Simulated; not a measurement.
Given this structure, the end point of a relaxation with DFT PBE, scalar-relativistic, plane waves, PAW; the starting structure was generated, so it need not be a known form of this composition, written in its standard cell:

```cif
data_structure
_symmetry_space_group_name_H-M 'P6_3/mmc'
_symmetry_Int_Tables_number 194
_cell_length_a 3.6839
_cell_length_b 3.6839
_cell_length_c 6.0394
_cell_angle_alpha 90.000
_cell_angle_beta 90.000
_cell_angle_gamma 120.000
_cell_volume 70.98
loop_
_atom_site_label
_atom_site_type_symbol
_atom_site_symmetry_multiplicity
_atom_site_Wyckoff_symbol
_atom_site_fract_x
_atom_site_fract_y
_atom_site_fract_z
_atom_site_occupancy
Yb1 Yb 2 d 0.33333 0.66667 0.75000 1
```

Question: What does the kinematic electron diffraction pattern along [210] look like at 200 kV (B = 0.8 Å²)?

Answer: The spots form a rectangular net whose two shortest vectors correspond to d = 3.02 Å and 1.84 Å, 90.0° apart. They are 0 0 2 and 1 -2 0. The pattern has symmetry 2mm. A glide plane extinguishes reflections such as 1 -2 -1, 1 -2 1, 1 -2 -3; a screw axis and a glide plane both extinguish reflections such as 0 0 1, 0 0 3, 0 0 5.

Strongest reflections with d > 0.80 Å, one of each family (|F|² from tabulated Gaussian fits of the electron scattering factors, times a small damping for the curvature of the Ewald sphere):

| hkl | d (Å) | I (strongest = 100) |
| --- | --- | --- |
| 0 0 2 | 3.020 | 100 |
| 1 -2 0 | 1.842 | 45 |
| 1 -2 2 | 1.572 | 33 |
| 0 0 4 | 1.510 | 31 |
| 1 -2 4 | 1.168 | 16 |
| 0 0 6 | 1.007 | 11 |

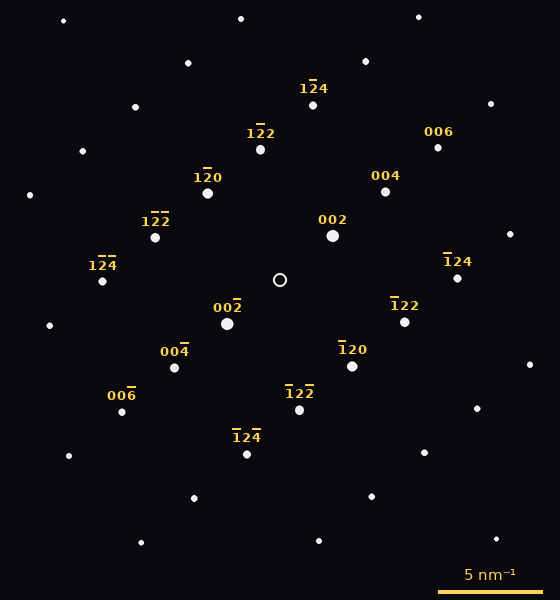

Calculated pattern, seen from the source side with [210] pointing towards the source.

Time and hardware: the PBE cell relaxation behind this (2 atoms in its input) took 42 s on 2 threads (processor not recorded). The program was a development build.
